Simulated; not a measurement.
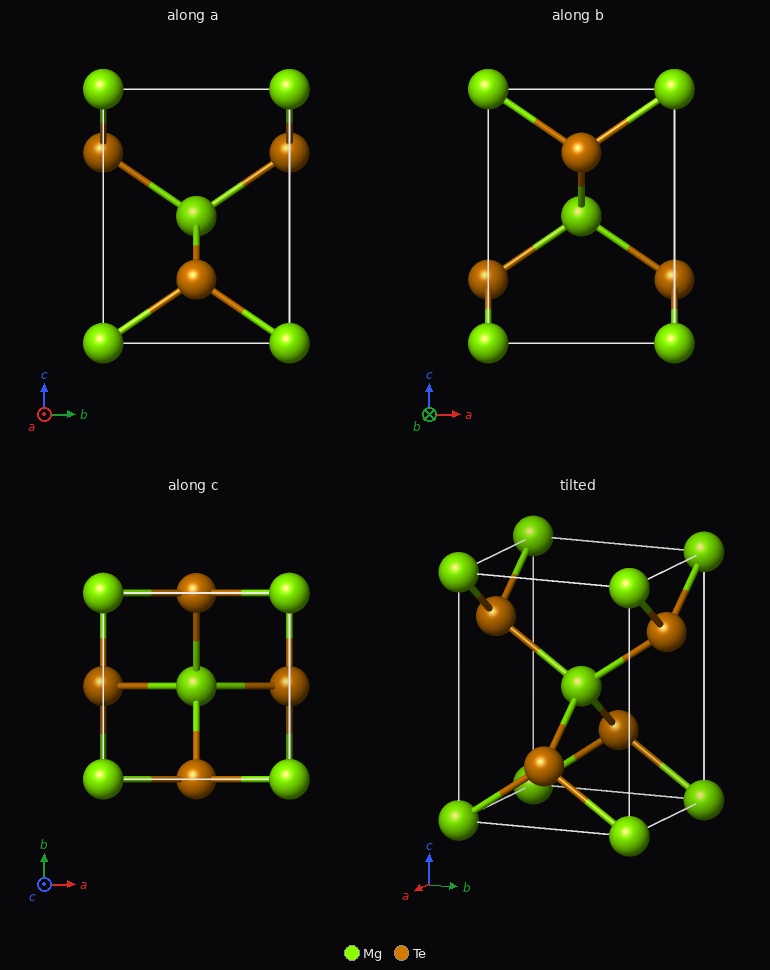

An orthographic ball-and-stick view of the structure, along the a axis, along the b axis, along the c axis and slightly off an axis. The frame is the conventional unit cell; atoms at its boundary are shown with their periodic copies.

Lattice parameters: a = 4.572 Å, b = 4.572 Å, c = 6.235 Å, α = 90.00°, β = 90.00°, γ = 90.00°.

### Give the structure in the form of a table of Wyckoff sites.

Space group I-4m2 (No. 119).
```json
{"atom": "Mg", "site": "2a", "x": "0.0000", "y": "0.0000", "z": "0.0000"}
{"atom": "Te", "site": "2c", "x": "0.5000", "y": "0.0000", "z": "0.7500"}
```

The cell started as a structure type filled with these elements by a generator (whether the compound takes this form wasn't checked). The cell was then strained or its atoms displaced on purpose. A calculation with the program used it as input.

Time and hardware: the r2SCAN single point behind this (2 atoms in its input) took 5.1 s of wall time on 4 threads (processor not recorded). The program was a development build.
